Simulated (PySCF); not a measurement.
**C$_{5}$H$_{5}$N: density, localisation and related maps**

Input

```
{"job": {"kind": "sp", "xc": "PBE0", "basis": "def2-TZVP", "d3": "d3bj", "grid": 2}, "charge": 0, "multiplicity": 1}
C     -0.393772     1.126094     0.013397
C     -1.276421     0.065066    -0.173029
C     -0.760850    -1.231395    -0.185731
N      0.530741    -1.510024    -0.029030
C      1.367000    -0.490473     0.148674
C      0.959952     0.843837     0.178316
H     -0.755395     2.157389     0.030086
H     -2.346994     0.234786    -0.306862
H     -1.430554    -2.087438    -0.330563
H      2.425966    -0.744870     0.275708
H      1.691521     1.640866     0.327897
```

Command:

```sh
OMP_NUM_THREADS=1 python redox_run.py task.json out
```

Geometry: PBE0-D3(BJ)/def2-SVP.

The calculation used PySCF, DFT single point, gas phase, functional PBE0.

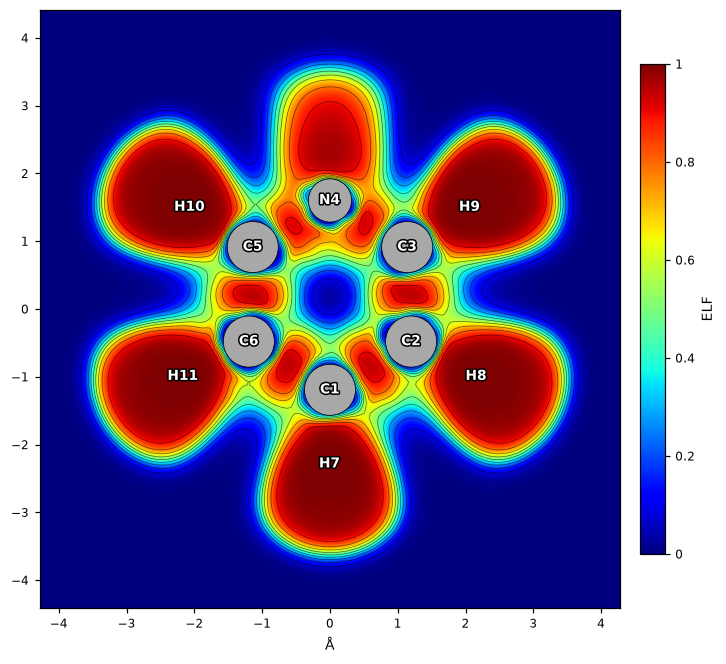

Figure 1. Electron localisation function on the molecular plane. Grey discs cover the atomic cores.

Question: Interpret the plot.

Answer:
- The plane passes through C, N and H nuclei.
- C–N (1.33 Å): the ELF peaks at about 0.90 between the atoms: a covalent bond.
- C–C (1.39 Å): the ELF peaks at about 0.95 between the atoms, as expected for localised, covalent bonding.
- C–H (1.09 Å): the ELF climbs to about 1 towards the hydrogen, as it does in any bond to H; an ordinary covalent bond to hydrogen.
- The ELF also peaks beside N4, away from the bonds: lone-pair regions.

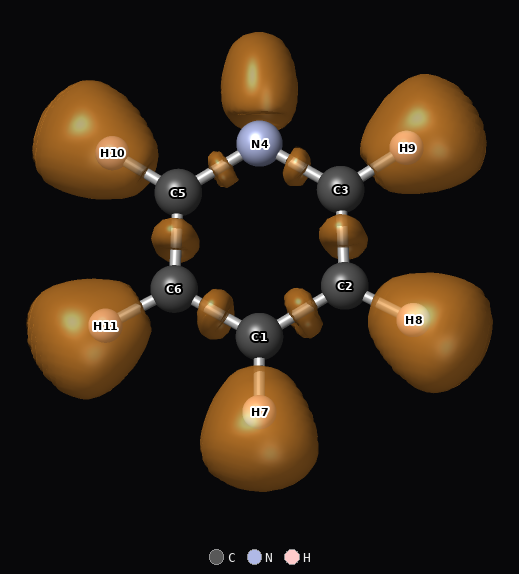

Figure 2. Isosurface of the ELF at 0.85 (orange), seen at a tilt. Only the valence region is drawn (cores and ρ < 0.01 e/Å³ removed).

Question: Identify the bonds, lone pairs and shells in this picture.

Answer: At this value the surface marks out four regions between bonded C–C atoms (shared pairs), two regions between bonded C–N atoms (shared pairs), five regions around hydrogen nuclei and one lobe on N, pointing away from the bonds (lone pairs).

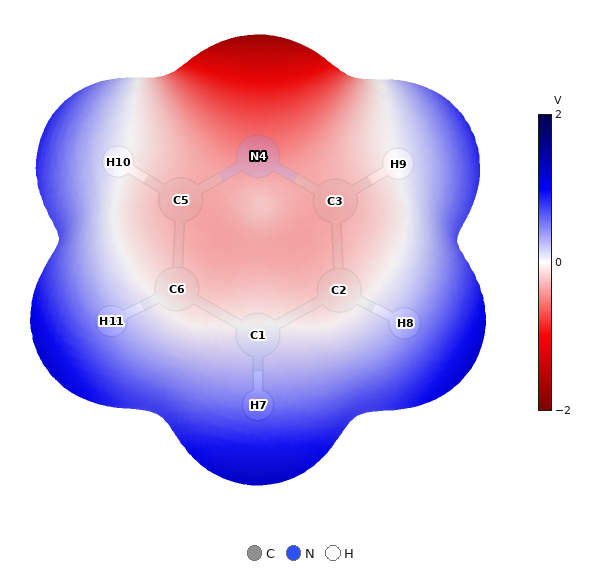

Figure 3. The electrostatic potential painted on the density surface at 0.002 e/bohr³, seen at a tilt; red is negative and blue positive.

Question: Which sites attract a positive test charge, and which a negative one?

Answer: A positive charge is drawn to the negative regions and a negative charge to the positive ones. The most negative region (about −1.8 V) lies over N4, the most positive (about +1.2 V) over H7 and H8. N4 is a likely acceptor of a hydrogen bond.

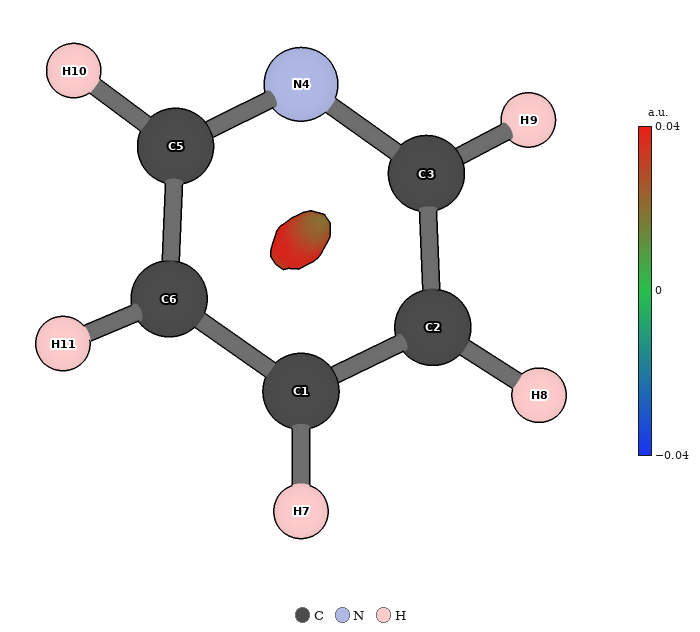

Figure 4. Non-covalent interaction (NCI) plot: the surface where the reduced density gradient is 0.5, for densities under 0.05 a.u., coloured by sign(λ₂)ρ; seen at a tilt.

Question: Which non-covalent interactions does the plot reveal?

Answer: Inside the ring or cage of C1, C2, C3, N4, C5 and C6: steric crowding (red).

Time and hardware: the PySCF run behind this (11 atoms in its input) took 13 s of wall time on one thread of Arm Neoverse V1, with a peak memory of 0.65 GiB. The host was shared, so the time is rough.
